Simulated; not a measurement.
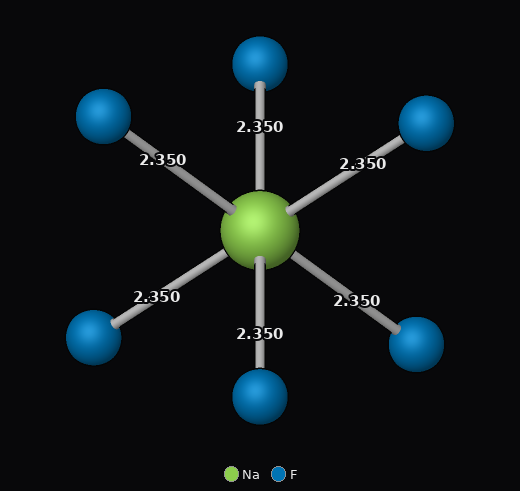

The surroundings of site Na1 (at 0.000, 0.000, 0.000) in NaF in space group Fm-3m, with bond lengths in Å.

Origin of the cell: the end point of a relaxation with DFT PBE, scalar-relativistic, plane waves, PAW; the starting structure was generated, so it need not be a known form of this composition.

```
CELL_PARAMETERS angstrom
4.69956 0.00000 0.00000
0.00000 4.69956 0.00000
0.00000 0.00000 4.69956
ATOMIC_POSITIONS crystal
Na 0.00000 0.00000 0.00000
F 0.00000 0.50000 0.00000
Na 0.00000 0.50000 0.50000
F 0.00000 0.00000 0.50000
Na 0.50000 0.00000 0.50000
F 0.50000 0.50000 0.50000
Na 0.50000 0.50000 0.00000
F 0.50000 0.00000 0.00000
```

Bond valence s = exp((R0 − d)/b), R0 fitted to published crystal structures with b = 0.37 Å; R0 in Å: Na+–F 1.649.

Calculate the bond-valence sum of Na1 from the bonds drawn.

Answer. 6 × 0.150 = 0.90 v.u., against a formal valence of 1: a close match.

And over the whole structure?

Answer.
| site | x, y, z | formal valence | bond-valence sum | difference |
| --- | --- | --- | --- | --- |
| Na1 | 0.000, 0.000, 0.000 | +1 | 0.91 | -0.09 |
| F1 | 0.000, 0.500, 0.000 | −1 | 0.91 | -0.09 |

These sums include all anions within 5 Å. The global instability index (root mean square of the differences over all atoms) is 0.09 v.u.: little strain. Cells relaxed with PBE tend to have slightly long bonds, which would lower such sums; a cell held at other lengths needn't follow.

Cost: the PBE cell relaxation behind this (6 atoms in its input) took 24 s on one thread of Arm Neoverse V2, with a peak memory of 0.37 GiB. The command was `dft run input.yaml --threads 1 --pin off --max-ram 2560MiB --backend cpu --events-out ev --progress --plain --runs-dir out`. The host was shared with other jobs. The program was a development build.
